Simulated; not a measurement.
Input

```
crystal:
  lattice:
    - [2.0794554503, -5.8383870094, 0.0]
    - [2.0794554503, 5.8383870094, 0.0]
    - [0.0, 0.0, 4.1524491475]
  atoms:
    - { symbol: Sn, position: [0.0, 0.0, 0.0] }
    - { symbol: F, position: [0.0, 0.0, 0.5] }
    - { symbol: F, position: [0.5, 0.5, 0.0] }
    - { symbol: F, position: [0.1618988143, 0.8381011857, 0.0] }
    - { symbol: F, position: [0.8381011857, 0.1618988143, 0.0] }
basis:
  ecutwfc: 420
kpoints:
  mp_grid: { grid: [6, 6, 6] }
  band_path:
    path:
      - [[0.0, 0.0, 0.0], [-0.5, 0.5, 0.0], [-0.28171418, 0.71828582, 0.0]]
      - [[0.28171418, 0.28171418, 0.0], [0.0, 0.0, 0.0], [0.0, 0.0, 0.5], [0.28171418, 0.28171418, 0.5]]
      - [[-0.28171418, 0.71828582, 0.5], [-0.5, 0.5, 0.5], [-0.5, 0.5, 0.0]]
      - [[0.0, 0.0, 0.0], [0.0, 0.5, 0.0], [0.0, 0.5, 0.5], [0.0, 0.0, 0.5], [-0.5, 0.5, 0.5]]
    npoints: 14
hamiltonian:
  xc: pbe
  dispersion: d3bj
scf:
  occupations: { method: gaussian, width: 0.02 }
  n_extra_bands: 12
output:
  forces: true
  stress: true
  eigenvalues: true
  populations: true
  dos: { projected: true, de: 0.02, nscf_kmesh: { grid: [9, 9, 9] } }
  bader: true
  write_density: true
  write_potential: true
  elf: true
  volumetric_format: npy
```

Run with:

```sh
dft run input.yaml --threads 1 --pin off --max-ram 2560MiB --backend cpu --events-out ev --progress --plain --runs-dir out
```

Below, planes, directions and counts refer to the conventional cell (a = 4.16 Å, b = 11.68 Å, c = 4.15 Å, α = 90.00°, β = 90.00°, γ = 90.00°).

Space group Cmmm; a structure generated by program, which may or may not match a known phase.

The calculation used DFT PBE+D3(BJ), scalar-relativistic, plane waves, PAW.

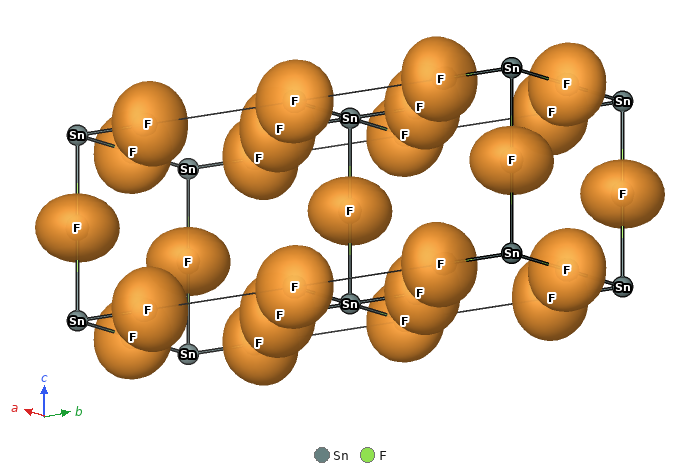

SnF4. Isosurface of the electron localisation function at 0.65 (orange), seen at an oblique angle. Only the valence region is drawn (cores and ρ < 0.01 e/Å³ removed). Sticks mark near contacts.

Core electrons are frozen (PAW), and the valence fields are smoothed inside the atomic spheres.

Q: Where are the electrons localised?

A: At this value the surface marks out eight regions wrapped around F (the valence shell of each), counted in one cell of 10 atoms. Regions shared between cells count once. Profiles from the grid: Sn–F (1.89 Å): the ELF peaks at about 0.75 in the valence shell of F, 0.6 Å from its nucleus, and is about 0.25 at the midpoint: no shared electron pair shows on this line. Sn–F (2.08 Å): the ELF peaks at about 0.80 in the valence shell of F, 0.6 Å from its nucleus, and is about 0.15 at the midpoint: no localised pair shows between them.

Q: What Bader charges does the calculation give?

A: Electrons move from Sn towards F. Bader charges: Sn +2.71 and F −0.73 to −0.62 e.

Cost: the PBE+D3(BJ) single point behind this (5 atoms in its input) took 2.2 min on one thread of Arm Neoverse N1, with a peak memory of 0.54 GiB. The host was shared with other jobs. The program was a development build.
